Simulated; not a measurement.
## Ca₃PN: geometry relaxation (part 1 of 3)

The run: geometry relaxation of Ca₃PN (Pm-3m, 5 atoms in the cell). Method and program: DFT with r2SCAN, PAW plane waves, no spin polarisation.

The structure is a generated one, with these elements put on the sites of a known structure type; it need not be a known phase. Figures and captions count atoms from 1; the log counts them from 0 in places.

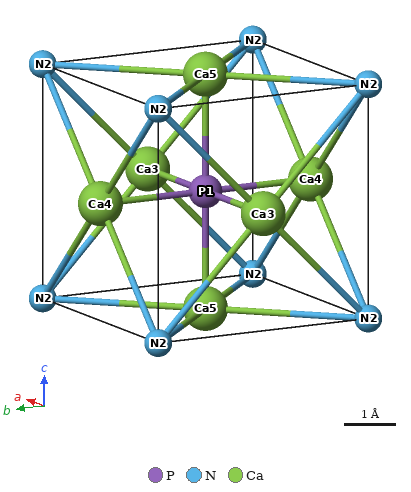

*The structure as given in the input (ball-and-stick view of the cell of the calculation, seen at an oblique angle; atoms are numbered from 1 in the order of the input).*

Input file
```yaml
crystal:
  lattice:
    - [4.711744, 0.0, 0.0]
    - [0.0, 4.711744, 0.0]
    - [0.0, 0.0, 4.711744]
  atoms:
    - { symbol: P, position: [0.5, 0.5, 0.5] }
    - { symbol: "N", position: [0.0, 0.0, 0.0] }
    - { symbol: Ca, position: [0.0, 0.5, 0.5] }
    - { symbol: Ca, position: [0.5, 0.0, 0.5] }
    - { symbol: Ca, position: [0.5, 0.5, 0.0] }
  symmetry: { tolerance: 0.0003 }
kpoints:
  mp_grid: { grid: [7, 7, 7], shift: [0, 0, 0] }
magnetization:
  spin_polarized: false
scf:
  occupations: { method: fermi_dirac }
  lower_state_search: "off"
hamiltonian:
  pseudopotentials: { kind: paw }
  xc: r2scan
basis:
  ecutwfc: 500
  fft_grid_basis: typed
relax:
  max_steps: 60
  cell: { p_target: 0.0 }
  f_tol: 0.03
output:
  forces: true
  stress: true
  eigenvalues: true
  bader: true
  populations: true
  elf: true
  write_potential: true
  volumetric_format: npy
  dos:
    e_range: [-12, 8]
    de: 0.05
    projected: { site_lists: { Ca: [Ca], "N": ["N"], P: [P] } }
checkpoint:
  read: saved_state
```

Launch command:
```bash
dft run input.yaml --threads 2 --pin off --max-ram 3584MiB --backend cpu --events-out ev --progress --plain --runs-dir out
```

Output
```
Engine: dft, aarch64-unknown-linux-gnu
Pseudopotentials: kind: paw
Pseudopotential: P, paw, valence charge 5, recommended cutoff 500 eV (meta_gga), P.paw
Pseudopotential: N, paw, valence charge 5, recommended cutoff 500 eV (meta_gga), N.paw
Pseudopotential: Ca, paw, valence charge 10, recommended cutoff 500 eV (meta_gga), Ca.paw
Functional definition: r2SCAN
  parameter k0 = 0.174
  parameter k1 = 0.065
  parameter a1 = 4.9479
  exchange = r2scan_x(k0 = k0, k1 = k1, a1 = a1)
  correlation = r2scan_c
Crystal: 5 atoms, lattice volume = 104.603 Å³
Basis set: ecut = 500 eV, 2601 PW (Γ), exchange–correlation on 144×144×144 points (64 copies of the dense FFT grid, shifted against one another)
Bands: 25, of which v1, the nominal top of the filled ones, is band 20 counted from 1 (19 counted from 0)
Symmetry: 48 space group operations
Space group: Pm-3m (ITA 221), of the structure as read, at distance tolerance 1.4e-3 Å
k-points: 20 of 343
Non-local potential: P, projectors of the file, l = 0: 2, l = 1: 2, l = 2: 2
Non-local potential: N, projectors of the file, l = 0: 2, l = 1: 2, l = 2: 1
Non-local potential: Ca, projectors of the file, l = 0: 3, l = 1: 2, l = 2: 2
PAW form: soft (Blöchl's): semilocal exchange-correlation on the pseudo side does not see the compensation charge
PAW frozen core: P, regenerated for the run's functional (the file was generated under x = pbe(κ = 0.804, μ = 0.2195149727645171), c = pbe(β = 0.06672455060314922))
PAW frozen core: N, regenerated for the run's functional (the file was generated under x = pbe(κ = 0.804, μ = 0.2195149727645171), c = pbe(β = 0.06672455060314922))
PAW frozen core: Ca, regenerated for the run's functional (the file was generated under x = pbe(κ = 0.804, μ = 0.2195149727645171), c = pbe(β = 0.06672455060314922))
PAW one-centre angular grid: P, 302 points (default); XC on 160 Gauss nodes
PAW one-centre angular grid: N, 302 points (default); XC on 160 Gauss nodes
PAW one-centre angular grid: Ca, 302 points (default); XC on 160 Gauss nodes
Initial density: read from a saved state, or passed on in memory by an earlier SCF of this step, an earlier step, the calling program or the single point that the run made first
Initial wavefunctions: pseudopotential atomic-orbital guess
Functional: x = r2scan, c = r2scan; τ floored in thin density (d = 2e-4 eV/Å³)
iter 1 solved again at ethr=6.18e-7 eV; its pass at ethr=3.10e-3 eV (dr2=2.47e-4 eV) is discarded
SCF iter   1: F=-6606.267498 eV  HF=-6606.256142 eV  |F-HF|=1.14e-2  |Δ(HF+E_count)|=         —  Δρ=8.15e-4  dr2=2.35e-4  dr2_τ=1.70e-3  ethr=6.18e-7  ⟨swp⟩=4.2  Hψ=4281  notcnv=0
preconditioner: auto → Resta (q_TF=auto, 2.324 Å⁻¹)  ε∞=5.8  [insulator: Δε(μ)=0.479 eV  Ē_g=6.605 eV  σ=0.100 eV  W_gap=0.52  n_scr=26 (ndim 8)  ℏωp=14.5 eV  f_vac=0.000  D(μ)=0.06/eV (n_scr^D=0)  ε∞_Penn≈5.8]
SCF iter   2: F=-6606.268643 eV  HF=-6606.268400 eV  |F-HF|=2.42e-4  |Δ(HF+E_count)|=   1.23e-2  Δρ=4.24e-4  dr2=6.76e-5  dr2_τ=1.21e-4  ethr=5.89e-7  ⟨swp⟩=2.6  Hψ=1093  notcnv=0
preconditioner: auto → Kerker (q_TF=auto, 2.324 Å⁻¹)  [metal: Δε(μ)=0.162 eV  Ē_g=6.613 eV  σ=0.100 eV  W_gap=0.34  n_scr=26 (ndim 8)  ℏωp=14.5 eV  f_vac=0.000  D(μ)=0.06/eV (n_scr^D=0)]
SCF iter   3: F=-6606.268654 eV  HF=-6606.268636 eV  |F-HF|=1.84e-5  |Δ(HF+E_count)|=   2.35e-4  Δρ=1.67e-4  dr2=2.27e-5  dr2_τ=1.21e-5  ethr=1.69e-7  ⟨swp⟩=2.0  Hψ=664  notcnv=0
SCF iter   4: F=-6606.268650 eV  HF=-6606.268661 eV  |F-HF|=1.13e-5  |Δ(HF+E_count)|=   2.52e-5  Δρ=1.18e-4  dr2=2.07e-5  dr2_τ=2.20e-6  ethr=5.67e-8  ⟨swp⟩=2.0  Hψ=663  notcnv=0
SCF iter   5: F=-6606.268661 eV  HF=-6606.268660 eV  |F-HF|=1.58e-6  |Δ(HF+E_count)|=   1.12e-6  Δρ=3.78e-5  dr2=1.21e-6  dr2_τ=9.42e-7  ethr=5.18e-8  ⟨swp⟩=2.0  Hψ=661  notcnv=0
SCF iter   6: F=-6606.268662 eV  HF=-6606.268662 eV  |F-HF|=5.73e-8  |Δ(HF+E_count)|=   2.38e-6  Δρ=1.31e-5  dr2=2.26e-7  dr2_τ=1.87e-8  ethr=3.01e-9  ⟨swp⟩=3.5  Hψ=931  notcnv=0
SCF iter   7: F=-6606.268662 eV  HF=-6606.268662 eV  |F-HF|=6.58e-10  |Δ(HF+E_count)|=   7.16e-8  Δρ=2.18e-6  dr2=8.13e-9  dr2_τ=1.30e-9  ethr=2.50e-10  ⟨swp⟩=11.2  Hψ=3493  notcnv=0
SCF 1 converged in 7 iterations: F = -6606.268662 eV  dr2 = 8.13e-9
  greatest PAW one-centre occupation: 0.995 electrons in one spin orbital (limit 2), on the Ca atom at site 4 (counted from 0), in its partial waves of l = 0
relax step   1: F+E_penalty+E_count = -6606.26866235 eV  Δ(F+E_penalty+E_count) = +0.000e0 eV  max|allowed force component| = 2.967e-29 eV/Å  Δτ_max = 0.0000 Å  P = +23.608 GPa  Ω = 104.603 Å³  (7 SCF iters, dr2 threshold 1.00e-7 eV, accepted)
Crystal: 5 atoms, lattice volume = 120.659 Å³
Basis set: ecut = 500 eV, 3071 PW (Γ), exchange–correlation on 144×144×144 points (64 copies of the dense FFT grid, shifted against one another)
Initial density: handed on by an earlier stage of this run
Initial wavefunctions: those handed on with the density
SCF iter   1: F=-6606.783031 eV  HF=-6607.396704 eV  |F-HF|=6.14e-1  |Δ(HF+E_count)|=         —  Δρ=2.28e-2  dr2=1.50e0  dr2_τ=5.61e-1  ethr=3.10e-3  ⟨swp⟩=7.6  Hψ=2619  notcnv=0
preconditioner: auto → Resta (q_TF=auto, 2.270 Å⁻¹)  ε∞=5.5  [insulator: Δε(μ)=0.580 eV  Ē_g=6.397 eV  σ=0.100 eV  W_gap=0.74  n_scr=26 (ndim 8)  ℏωp=13.5 eV  f_vac=0.000  D(μ)=0.06/eV (n_scr^D=0)  ε∞_Penn≈5.5]
SCF iter   2: F=-6607.322967 eV  HF=-6608.038621 eV  |F-HF|=7.16e-1  |Δ(HF+E_count)|=   6.42e-1  Δρ=2.32e-2  dr2=9.01e-1  dr2_τ=1.50e-1  ethr=3.10e-3  ⟨swp⟩=2.8  Hψ=1032  notcnv=0
SCF iter   3: F=-6607.858056 eV  HF=-6607.931409 eV  |F-HF|=7.34e-2  |Δ(HF+E_count)|=   1.07e-1  Δρ=4.30e-3  dr2=1.00e-1  dr2_τ=1.73e-3  ethr=2.25e-3  ⟨swp⟩=2.0  Hψ=910  notcnv=0
SCF iter   4: F=-6607.904587 eV  HF=-6607.904973 eV  |F-HF|=3.86e-4  |Δ(HF+E_count)|=   2.64e-2  Δρ=2.09e-3  dr2=8.04e-3  dr2_τ=7.19e-4  ethr=2.51e-4  ⟨swp⟩=2.2  Hψ=875  notcnv=0
SCF iter   5: F=-6607.906251 eV  HF=-6607.905812 eV  |F-HF|=4.40e-4  |Δ(HF+E_count)|=   8.38e-4  Δρ=9.05e-4  dr2=1.43e-3  dr2_τ=6.00e-5  ethr=2.01e-5  ⟨swp⟩=2.0  Hψ=799  notcnv=0
SCF iter   6: F=-6607.906543 eV  HF=-6607.906486 eV  |F-HF|=5.75e-5  |Δ(HF+E_count)|=   6.74e-4  Δρ=1.72e-4  dr2=5.60e-5  dr2_τ=1.62e-6  ethr=3.57e-6  ⟨swp⟩=2.0  Hψ=741  notcnv=0
SCF iter   7: F=-6607.906569 eV  HF=-6607.906563 eV  |F-HF|=5.54e-6  |Δ(HF+E_count)|=   7.72e-5  Δρ=4.65e-5  dr2=3.27e-6  dr2_τ=1.08e-7  ethr=1.40e-7  ⟨swp⟩=3.1  Hψ=914  notcnv=0
SCF iter   8: F=-6607.906571 eV  HF=-6607.906571 eV  |F-HF|=4.60e-8  |Δ(HF+E_count)|=   7.66e-6  Δρ=1.26e-5  dr2=1.85e-7  dr2_τ=3.15e-8  ethr=1.25e-9  ⟨swp⟩=13.8  Hψ=4296  notcnv=0
SCF 2 converged in 8 iterations: F = -6607.906571 eV  dr2 = 1.85e-7
relax step   2: F+E_penalty+E_count = -6607.90657075 eV  Δ(F+E_penalty+E_count) = -1.638e0 eV  max|allowed force component| = 5.785e-30 eV/Å  Δτ_max = 0.0000 Å  P = +10.351 GPa  Ω = 120.659 Å³  energy of the carried Pulay correction = -2.740e-3 eV  (8 SCF iters, dr2 threshold 5.00e-7 eV, accepted)
Crystal: 5 atoms, lattice volume = 137.021 Å³
Basis set: ecut = 500 eV, 3431 PW (Γ), exchange–correlation on 144×144×144 points (64 copies of the dense FFT grid, shifted against one another)
SCF iter   1: F=-6607.554849 eV  HF=-6608.074282 eV  |F-HF|=5.19e-1  |Δ(HF+E_count)|=         —  Δρ=1.96e-2  dr2=1.26e0  dr2_τ=4.24e-1  ethr=3.10e-3  ⟨swp⟩=8.1  Hψ=2461  notcnv=0
preconditioner: auto → Resta (q_TF=auto, 2.222 Å⁻¹)  ε∞=5.2  [insulator: Δε(μ)=0.575 eV  Ē_g=6.187 eV  σ=0.100 eV  W_gap=0.88  n_scr=26 (ndim 8)  ℏωp=12.7 eV  f_vac=0.000  D(μ)=0.09/eV (n_scr^D=0)  ε∞_Penn≈5.2]
SCF iter   2: F=-6607.635328 eV  HF=-6608.674972 eV  |F-HF|=1.04e0  |Δ(HF+E_count)|=   6.01e-1  Δρ=2.45e-2  dr2=1.26e0  dr2_τ=1.71e-1  ethr=3.10e-3  ⟨swp⟩=2.8  Hψ=1021  notcnv=0
preconditioner: auto → Kerker (q_TF=auto, 2.222 Å⁻¹)  [metal: Δε(μ)=0.235 eV  Ē_g=6.021 eV  σ=0.100 eV  W_gap=0.50  n_scr=26 (ndim 8)  ℏωp=12.7 eV  f_vac=0.000  D(μ)=0.33/eV (n_scr^D=0)]
SCF iter   3: F=-6608.492585 eV  HF=-6608.548582 eV  |F-HF|=5.60e-2  |Δ(HF+E_count)|=   1.26e-1  Δρ=3.93e-3  dr2=8.44e-2  dr2_τ=1.05e-3  ethr=3.10e-3  ⟨swp⟩=1.9  Hψ=773  notcnv=0
SCF iter   4: F=-6608.524726 eV  HF=-6608.524601 eV  |F-HF|=1.25e-4  |Δ(HF+E_count)|=   2.40e-2  Δρ=2.04e-3  dr2=9.38e-3  dr2_τ=8.00e-4  ethr=2.11e-4  ⟨swp⟩=2.2  Hψ=918  notcnv=0
SCF iter   5: F=-6608.526547 eV  HF=-6608.525746 eV  |F-HF|=8.01e-4  |Δ(HF+E_count)|=   1.14e-3  Δρ=1.06e-3  dr2=2.47e-3  dr2_τ=8.54e-5  ethr=2.35e-5  ⟨swp⟩=2.0  Hψ=741  notcnv=0
SCF iter   6: F=-6608.527080 eV  HF=-6608.526875 eV  |F-HF|=2.06e-4  |Δ(HF+E_count)|=   1.13e-3  Δρ=2.70e-4  dr2=1.50e-4  dr2_τ=4.99e-6  ethr=6.18e-6  ⟨swp⟩=2.0  Hψ=737  notcnv=0
SCF iter   7: F=-6608.527151 eV  HF=-6608.527123 eV  |F-HF|=2.79e-5  |Δ(HF+E_count)|=   2.49e-4  Δρ=9.38e-5  dr2=1.44e-5  dr2_τ=7.18e-7  ethr=3.74e-7  ⟨swp⟩=2.4  Hψ=690  notcnv=0
SCF iter   8: F=-6608.527163 eV  HF=-6608.527162 eV  |F-HF|=1.57e-6  |Δ(HF+E_count)|=   3.85e-5  Δρ=2.70e-5  dr2=9.81e-7  dr2_τ=1.27e-7  ethr=3.61e-8  ⟨swp⟩=3.3  Hψ=983  notcnv=0
SCF iter   9: F=-6608.527164 eV  HF=-6608.527164 eV  |F-HF|=2.15e-7  |Δ(HF+E_count)|=   2.26e-6  Δρ=1.40e-5  dr2=4.42e-7  dr2_τ=2.33e-8  ethr=1.25e-9  ⟨swp⟩=13.2  Hψ=4099  notcnv=0
SCF 3 converged in 9 iterations: F = -6608.527164 eV  dr2 = 4.42e-7
relax step   3: F+E_penalty+E_count = -6608.52716394 eV  Δ(F+E_penalty+E_count) = -6.206e-1 eV  max|allowed force component| = 1.753e-29 eV/Å  Δτ_max = 0.0000 Å  P = +2.555 GPa  Ω = 137.021 Å³  energy of the carried Pulay correction = -5.162e-3 eV  (9 SCF iters, dr2 threshold 5.00e-7 eV, accepted)
Crystal: 5 atoms, lattice volume = 143.383 Å³
Basis set: ecut = 500 eV, 3743 PW (Γ), exchange–correlation on 144×144×144 points (64 copies of the dense FFT grid, shifted against one another)
iter 1 solved again at ethr=3.74e-4 eV; its pass at ethr=3.10e-3 eV (dr2=1.50e-1 eV) is discarded
SCF iter   1: F=-6608.459511 eV  HF=-6608.516572 eV  |F-HF|=5.71e-2  |Δ(HF+E_count)|=         —  Δρ=6.71e-3  dr2=1.58e-1  dr2_τ=5.08e-2  ethr=3.74e-4  ⟨swp⟩=1.1  Hψ=3195  notcnv=0
preconditioner: auto → Resta (q_TF=auto, 2.205 Å⁻¹)  ε∞=5.1  [insulator: Δε(μ)=0.422 eV  Ē_g=6.127 eV  σ=0.100 eV  W_gap=0.78  n_scr=26 (ndim 8)  ℏωp=12.4 eV  f_vac=0.000  D(μ)=0.18/eV (n_scr^D=0)  ε∞_Penn≈5.1]
SCF iter   2: F=-6608.438438 eV  HF=-6608.606983 eV  |F-HF|=1.69e-1  |Δ(HF+E_count)|=   9.04e-2  Δρ=9.40e-3  dr2=2.02e-1  dr2_τ=2.52e-2  ethr=3.74e-4  ⟨swp⟩=2.5  Hψ=887  notcnv=0
SCF iter   3: F=-6608.581169 eV  HF=-6608.586541 eV  |F-HF|=5.37e-3  |Δ(HF+E_count)|=   2.04e-2  Δρ=2.00e-3  dr2=1.01e-2  dr2_τ=1.16e-4  ethr=3.74e-4  ⟨swp⟩=1.4  Hψ=759  notcnv=0
SCF iter   4: F=-6608.585104 eV  HF=-6608.585080 eV  |F-HF|=2.36e-5  |Δ(HF+E_count)|=   1.46e-3  Δρ=5.93e-4  dr2=7.71e-4  dr2_τ=8.68e-5  ethr=2.52e-5  ⟨swp⟩=2.0  Hψ=742  notcnv=0
SCF iter   5: F=-6608.585295 eV  HF=-6608.585290 eV  |F-HF|=5.07e-6  |Δ(HF+E_count)|=   2.10e-4  Δρ=3.03e-4  dr2=2.34e-4  dr2_τ=1.00e-5  ethr=1.93e-6  ⟨swp⟩=2.0  Hψ=686  notcnv=0
SCF iter   6: F=-6608.585402 eV  HF=-6608.585391 eV  |F-HF|=1.13e-5  |Δ(HF+E_count)|=   1.01e-4  Δρ=6.48e-5  dr2=7.39e-6  dr2_τ=3.19e-7  ethr=5.86e-7  ⟨swp⟩=2.0  Hψ=664  notcnv=0
SCF iter   7: F=-6608.585406 eV  HF=-6608.585407 eV  |F-HF|=8.54e-8  |Δ(HF+E_count)|=   1.58e-5  Δρ=3.13e-5  dr2=2.27e-6  dr2_τ=1.41e-7  ethr=1.85e-8  ⟨swp⟩=3.7  Hψ=1003  notcnv=0
SCF iter   8: F=-6608.585408 eV  HF=-6608.585408 eV  |F-HF|=1.50e-7  |Δ(HF+E_count)|=   1.83e-6  Δρ=1.11e-5  dr2=2.48e-7  dr2_τ=2.36e-8  ethr=1.25e-9  ⟨swp⟩=10.6  Hψ=4004  notcnv=0
SCF 4 converged in 8 iterations: F = -6608.585408 eV  dr2 = 2.48e-7
  greatest PAW one-centre occupation: 0.995 electrons in one spin orbital (limit 2), on the Ca atom at site 3 (counted from 0), in its partial waves of l = 0
relax step   4: F+E_penalty+E_count = -6608.58540820 eV  Δ(F+E_penalty+E_count) = -5.824e-2 eV  max|allowed force component| = 1.030e-29 eV/Å  Δτ_max = 0.0000 Å  P = +0.492 GPa  Ω = 143.383 Å³  energy of the carried Pulay correction = -6.019e-3 eV  (8 SCF iters, dr2 threshold 5.00e-7 eV, accepted)
Crystal: 5 atoms, lattice volume = 145.135 Å³
iter 1 solved again at ethr=2.82e-5 eV; its pass at ethr=3.10e-3 eV (dr2=1.13e-2 eV) is discarded
SCF iter   1: F=-6608.578686 eV  HF=-6608.582772 eV  |F-HF|=4.09e-3  |Δ(HF+E_count)|=         —  Δρ=1.78e-3  dr2=1.13e-2  dr2_τ=3.59e-3  ethr=2.82e-5  ⟨swp⟩=2.0  Hψ=2769  notcnv=0
preconditioner: auto → Resta (q_TF=auto, 2.201 Å⁻¹)  ε∞=5.1  [insulator: Δε(μ)=0.354 eV  Ē_g=6.107 eV  σ=0.100 eV  W_gap=0.71  n_scr=26 (ndim 8)  ℏωp=12.3 eV  f_vac=0.000  D(μ)=0.24/eV (n_scr^D=0)  ε∞_Penn≈5.1]
SCF iter   2: F=-6608.576547 eV  HF=-6608.589438 eV  |F-HF|=1.29e-2  |Δ(HF+E_count)|=   6.67e-3  Δρ=2.57e-3  dr2=1.54e-2  dr2_τ=1.89e-3  ethr=2.82e-5  ⟨swp⟩=2.0  Hψ=746  notcnv=0
SCF iter   3: F=-6608.587429 eV  HF=-6608.587894 eV  |F-HF|=4.65e-4  |Δ(HF+E_count)|=   1.54e-3  Δρ=5.92e-4  dr2=8.40e-4  dr2_τ=9.51e-6  ethr=2.82e-5  ⟨swp⟩=2.0  Hψ=641  notcnv=0
SCF iter   4: F=-6608.587779 eV  HF=-6608.587791 eV  |F-HF|=1.13e-5  |Δ(HF+E_count)|=   1.04e-4  Δρ=1.73e-4  dr2=7.11e-5  dr2_τ=5.11e-6  ethr=2.10e-6  ⟨swp⟩=2.0  Hψ=702  notcnv=0
SCF iter   5: F=-6608.587808 eV  HF=-6608.587806 eV  |F-HF|=2.17e-6  |Δ(HF+E_count)|=   1.51e-5  Δρ=6.13e-5  dr2=9.98e-6  dr2_τ=5.01e-7  ethr=1.78e-7  ⟨swp⟩=2.0  Hψ=621  notcnv=0
SCF iter   6: F=-6608.587813 eV  HF=-6608.587812 eV  |F-HF|=7.39e-7  |Δ(HF+E_count)|=   6.28e-6  Δρ=1.49e-5  dr2=4.71e-7  dr2_τ=1.46e-8  ethr=1.25e-9  ⟨swp⟩=11.2  Hψ=4119  notcnv=0
SCF 5 converged in 6 iterations: F = -6608.587813 eV  dr2 = 4.71e-7
relax step   5: F+E_penalty+E_count = -6608.58781266 eV  Δ(F+E_penalty+E_count) = -2.404e-3 eV  max|allowed force component| = 1.607e-29 eV/Å  Δτ_max = 0.0000 Å  P = -0.007 GPa  Ω = 145.135 Å³  energy of the carried Pulay correction = -6.247e-3 eV  (6 SCF iters, dr2 threshold 5.00e-7 eV, accepted)
Basis set: ecut = 500 eV, 3743 PW (Γ), exchange–correlation on 160×160×160 points (64 copies of the dense FFT grid, shifted against one another)
Initial wavefunctions: pseudopotential atomic-orbital guess (no wavefunctions were taken with the density)
iter 1 solved again at ethr=1.16e-5 eV; its pass at ethr=3.10e-3 eV (dr2=4.63e-3 eV) is discarded
SCF iter   1: F=-6608.602629 eV  HF=-6608.602327 eV  |F-HF|=3.02e-4  |Δ(HF+E_count)|=         —  Δρ=6.21e-4  dr2=6.14e-5  dr2_τ=1.68e-4  ethr=1.16e-5  ⟨swp⟩=3.2  Hψ=4049  notcnv=0
eigensolver tolerance schedule: the retry pair's looser diagonalisation over-reported the residual by 74.44 of it (diagonalisation noise at 0.39 of the residual, at the tolerance the schedule requests for it); recorded, not acted on — ethr = c·dr2/N_el stays at c = 1.0e-1
preconditioner: auto → Resta (q_TF=auto, 2.201 Å⁻¹)  ε∞=5.1  [insulator: Δε(μ)=0.334 eV  Ē_g=6.107 eV  σ=0.100 eV  W_gap=0.68  n_scr=26 (ndim 8)  ℏωp=12.3 eV  f_vac=0.000  D(μ)=0.26/eV (n_scr^D=0)  ε∞_Penn≈5.1]
SCF iter   2: F=-6608.602633 eV  HF=-6608.602600 eV  |F-HF|=3.29e-5  |Δ(HF+E_count)|=   2.72e-4  Δρ=3.43e-4  dr2=6.13e-5  dr2_τ=1.95e-5  ethr=1.54e-7  ⟨swp⟩=2.4  Hψ=918  notcnv=0
SCF iter   3: F=-6608.602631 eV  HF=-6608.602656 eV  |F-HF|=2.42e-5  |Δ(HF+E_count)|=   5.58e-5  Δρ=2.35e-4  dr2=5.63e-5  dr2_τ=1.31e-5  ethr=1.53e-7  ⟨swp⟩=2.0  Hψ=744  notcnv=0
SCF iter   4: F=-6608.602674 eV  HF=-6608.602674 eV  |F-HF|=6.99e-8  |Δ(HF+E_count)|=   1.80e-5  Δρ=1.02e-5  dr2=2.03e-7  dr2_τ=2.88e-8  ethr=1.41e-7  ⟨swp⟩=2.0  Hψ=742  notcnv=0
SCF iter   5: F=-6608.602670 eV  HF=-6608.602670 eV  |F-HF|=2.68e-8  |Δ(HF+E_count)|=   3.68e-6  Δρ=3.37e-6  dr2=1.26e-8  dr2_τ=5.60e-9  ethr=5.08e-10  ⟨swp⟩=2.9  Hψ=776  notcnv=0
SCF iter   6: F=-6608.602670 eV  HF=-6608.602670 eV  |F-HF|=2.35e-9  |Δ(HF+E_count)|=   3.11e-8  Δρ=7.90e-7  dr2=9.85e-10  dr2_τ=5.62e-11  ethr=3.15e-11  ⟨swp⟩=3.0  Hψ=863  notcnv=0
SCF iter   7: F=-6608.602670 eV  HF=-6608.602670 eV  |F-HF|=1.18e-10  |Δ(HF+E_count)|=   2.85e-9  Δρ=2.62e-7  dr2=1.04e-10  dr2_τ=1.34e-11  ethr=2.46e-12  ⟨swp⟩=2.8  Hψ=866  notcnv=0
SCF iter   8: F=-6608.602670 eV  HF=-6608.602670 eV  |F-HF|=1.09e-11  |Δ(HF+E_count)|=  1.87e-10  Δρ=4.63e-8  dr2=4.16e-12  dr2_τ=1.27e-13  ethr=1.00e-12  ⟨swp⟩=7.5  Hψ=2565  notcnv=0
SCF 6 converged in 8 iterations: F = -6608.602670 eV  dr2 = 4.16e-12
```

Timing: the run behind this (5 atoms in its input) took 52 s of wall time on 2 threads of Arm Neoverse V2. The host was shared with other jobs. The program was a development build.
